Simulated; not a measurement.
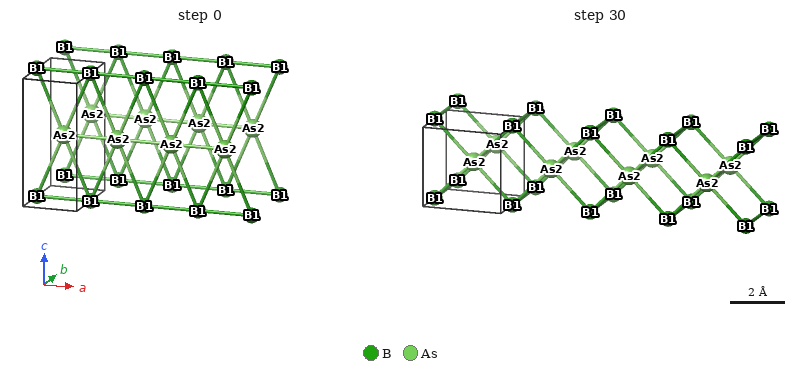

The structure of a crystal of BAs (a generated structure, set up in Pmmm) before (left) and after (right) a relaxation, at one scale.

A ball-and-stick model of the cell of the calculation, repeated 4 × 2 × 1 with one cell outlined, seen slightly off an axis.

The run lets cell and atoms move.

The calculation used Kohn-Sham DFT of a periodic cell, HSE06, built-in PAW.

Input file:
```yaml
crystal:
  lattice:
    - [2.12754933, 0.0, 0.0]
    - [0.0, 3.17406294, 0.0]
    - [0.0, 0.0, 4.95098018]
  atoms:
    - { symbol: B, position: [0.0, 0.5, 0.0] }
    - { symbol: As, position: [0.5, 0.5, 0.5] }
hamiltonian:
  xc: hse06
  pseudopotentials: { kind: paw }
kpoints:
  mp_grid: { grid: [6, 4, 3] }
scf:
  occupations: { method: fermi_dirac, width: 0.05 }
output:
  forces: true
  stress: true
  eigenvalues: true
relax:
  f_tol: 0.01
  max_steps: 40
  cell: { stress_tol: 0.05 }
```

Question: Describe what moved and what it gained.

Answer: After 25 accepted moves (30 points after the start) the energy has fallen by 1222 meV per atom. All forces vanish by symmetry, so only the cell relaxes. Pressure: 6.26 GPa at the start and 0.01 GPa at the end. The line search rejected the trial steps at points 22, 23 of the run, counted from 0. The SCF was repeated 3 times at an unchanged geometry on a basis and grid sized afresh for the cell, which shifted the energy by 35.9 meV per atom at most. No atom moves by more than 0.005 Å relative to the cell. The volume changes by −25.1 %, with a 2.128 → 3.083 Å (+44.9 %), b 3.174 → 2.647 Å (−16.6 %), c 4.951 → 3.069 Å (−38.0 %). Near-neighbour distances that change, for instance: As2–As2 4.951 → 3.069 Å, B1–B1 2.128 → 3.083 Å, As2–As2 (another image) 2.128 → 3.083 Å, As2–As2 (another image) 3.174 → 2.647 Å. The space group stays Pmmm (No. 47).

Limits of the set-up: the k-point mesh may be coarse for a cell with partly filled bands.

Cost: the HSE06 cell relaxation behind this (2 atoms in its input) took 2.4 min (wall time) on one NVIDIA H100 GPU, with 2 threads of AMD EPYC 7R13 (Zen 3). The host was shared, so the time is rough. The program was a development build.
